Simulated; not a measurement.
System: rocksalt LiCl, space group Fm-3m (No. 225), 2 atoms in the primitive cell, relaxed with r2SCAN; unstrained, cubic a = 5.112 Å. The cell is strained biaxially in the xy plane; the length along z is relaxed again with r2SCAN. Points keep the names of the unstrained cell; those that the strain makes unlike carry their directions on the cubic axes x, y, z. Computed with an electronic-structure code: r2SCAN, built-in PAW set, no spin polarisation, no spin-orbit coupling, 8×8×8 k mesh, 500 eV cutoff.

At 0 % the lowest conduction levels at the points plotted lie 7.29 eV (Γ), 7.54 eV (L), 8.62 eV (X [100]/[010]) and 8.62 eV (X [001]) above the valence top at Γ.

How does each level move from −5.31 % to +4 %?

Answer. Γ falls by 0.68 eV, L goes from 7.44 through a maximum of 7.54 eV near 0 % to 7.41 eV, X [100]/[010] goes from 8.54 through a maximum of 8.62 eV near 0 % to 8.53 eV and X [001] falls by 0.55 eV. Unstrained, the X points are equivalent. At −5.31 % the lowest conduction level is 8.54 eV at X [100]/[010] and 8.96 eV at X [001] above the valence top, a splitting of 0.42 eV, or 80 meV for each 1 % of strain on average.

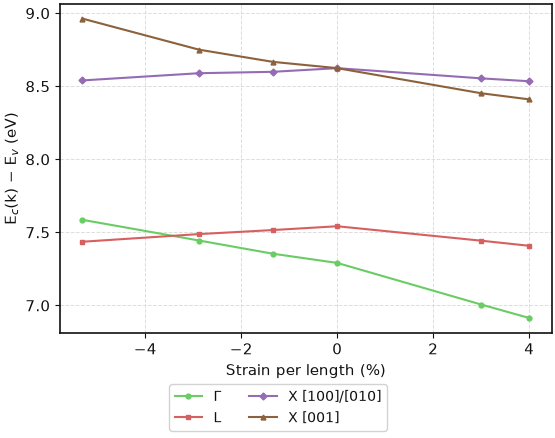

Lowest conduction level at each named k point, counted from the valence-band top at Γ.

| strain | Γ (eV) | L (eV) | X [100]/[010] (eV) | X [001] (eV) |
| --- | --- | --- | --- | --- |
| −5.31 % | 7.59 | 7.44 | 8.54 | 8.96 |
| −2.88 % | 7.44 | 7.49 | 8.59 | 8.75 |
| −1.34 % | 7.35 | 7.52 | 8.60 | 8.67 |
| 0 % | 7.29 | 7.54 | 8.62 | 8.62 |
| +3 % | 7.01 | 7.44 | 8.55 | 8.45 |
| +4 % | 6.91 | 7.41 | 8.53 | 8.41 |

The strain splits the threefold valence top at Γ, and levels count from its highest part. The PAW data sets were made with another functional. LDA, GGA and most meta-GGA functionals understate gaps.

Timing: 6 timed runs behind this (r2SCAN single point; inputs of 2 atoms) took 1 to 6 s of wall time each (median 2 s), on 2 to 4 threads of various Arm Neoverse and Intel Xeon processors (where recorded). Some hosts were shared, so the times are rough. The program was a development build.
